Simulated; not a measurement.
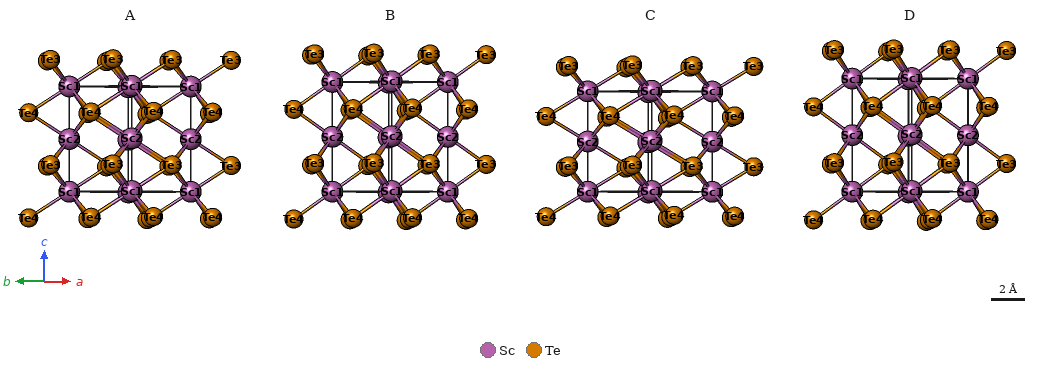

4 geometries from one relaxation of solid ScTe (built on the NiAs type), in shuffled order. The picture is a ball-and-stick view of the cell of the calculation, seen from a free direction.

Level of theory: DFT PBEsol, scalar-relativistic, plane waves, PAW. Settings: plane-wave cutoff 420 eV; k-point mesh 10 × 10 × 6; occupations gaussian; smearing width 0.05 eV; no spin polarisation; cell and atoms relaxed; force threshold 0.01 eV/Å; at most 60 steps.

> Order the frames from highest to lowest energy.

C, A, B, D. They are steps 0, 1, 2, 8, at +0.294 eV per cell of the calculation, +0.116 eV per cell of the calculation, +38.3 meV per cell of the calculation relative to the last. After 6 accepted moves (8 points after the start) the energy has fallen by 0.294 eV per cell of the calculation. All forces vanish by symmetry, so only the cell relaxes. Pressure: 0.04 GPa at the start and 0.01 GPa at the end. The SCF was repeated twice at an unchanged geometry on a basis and grid sized afresh for the cell, which shifted the energy by 0.8 meV per cell of the calculation at most. No atom moves by more than 0.005 Å relative to the cell. The drawn cell changes as follows: a = b 4.375 → 4.067 Å (−7.0 %), c 6.097 → 6.870 Å (+12.7 %); the volume changes by −2.6 %. Near-neighbour distances that change, for instance: Sc1–Sc2 3.049 → 3.435 Å, Sc1–Te3 2.950 → 2.909 Å. Among the angles between lasting bonds that change: Sc1–Te3–Sc2 62.2° → 72.4°, Sc1–Te3–Sc1 95.7° → 88.7°, Te3–Sc1–Te3 95.7° → 88.7°. The space group stays P6_3/mmc (No. 194). The run took 33 s on 4 threads of Arm Neoverse V1 (shared host), peak memory 0.51 GiB.
